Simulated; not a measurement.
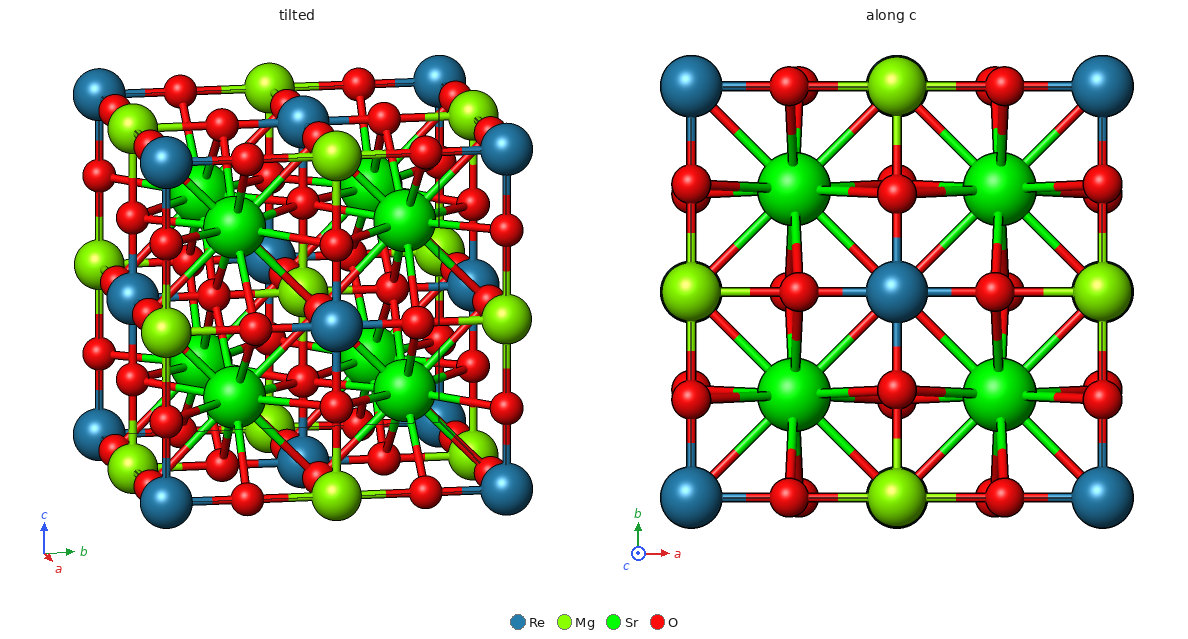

This ball-and-stick model is shown slightly off an axis and along the c axis. The wireframe shows the conventional unit cell. Cell: a = 8.02 Å, b = 8.02 Å, c = 8.02 Å, α = 90.00°, β = 90.00°, γ = 90.00°.

The structure is a generated cell, made by putting these elements into a known structure type (the compound may or may not exist in this form); no relaxation was done. It went into a calculation with the program.

> What can be read from this drawing?

It has the composition Sr$_{2}$MgReO$_{6}$. The symmetry is that of Fm-3m (No. 225), on a face-centred cubic lattice. Among the common structure types it is double perovskite (elpasolite, K₂NaAlF₆ type). In the cell are 8 Sr, 4 Mg, 4 Re, 24 O, which makes 4 formula units. Each Re is bonded to six O in an octahedral arrangement at about 1.9 Å. Mg is coordinated by six O in an octahedral arrangement at about 2.1 Å. Sr is coordinated by twelve O in a cuboctahedral arrangement at about 2.8 Å. Each O atom is coordinated by four Sr, one Re and one Mg in a distorted octahedral arrangement (about 2.8 Å to Sr, 1.9 Å to Re, 2.1 Å to Mg). The bonds build a three-dimensional framework.

Calculation details: DFT, PAW plane waves, r2SCAN+U, spin-orbit; plane waves to 500 eV, k-points about 0.34 Å⁻¹ apart, Fermi-Dirac smearing of 0.1 eV, U_eff = 3.37 eV on Re d, around-mean-field double counting, no moments seeded, so the run stays non-magnetic, spinor wavefunctions.

> Metal or not?

No gap: in this calculation bands cross the Fermi level.

> Predict the Bader charges.

Sr +1.65 e; Mg +1.77 e; Re +2.85 e; O -1.32 e.

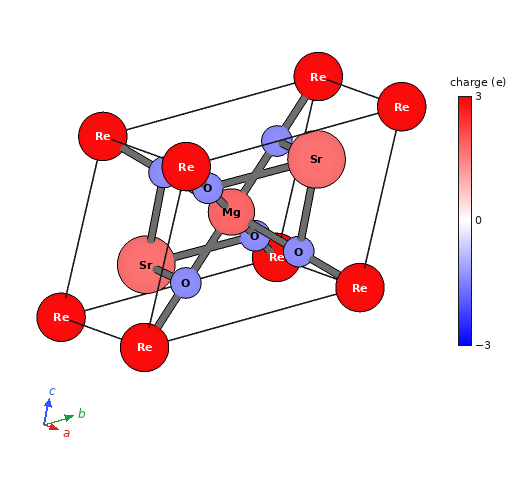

The atoms coloured by those charges. The run's cell of 10 atoms is drawn, so axes and origin can differ from the first picture.

> Is the structure in equilibrium?

No. The largest force is 1.00 eV/Å, on O. The pressure is -4.6 GPa, so the cell would contract.

Timing: the run behind this (10 atoms in its input) took 2.3 min of wall time on 4 threads (processor not recorded). The program was a development build.
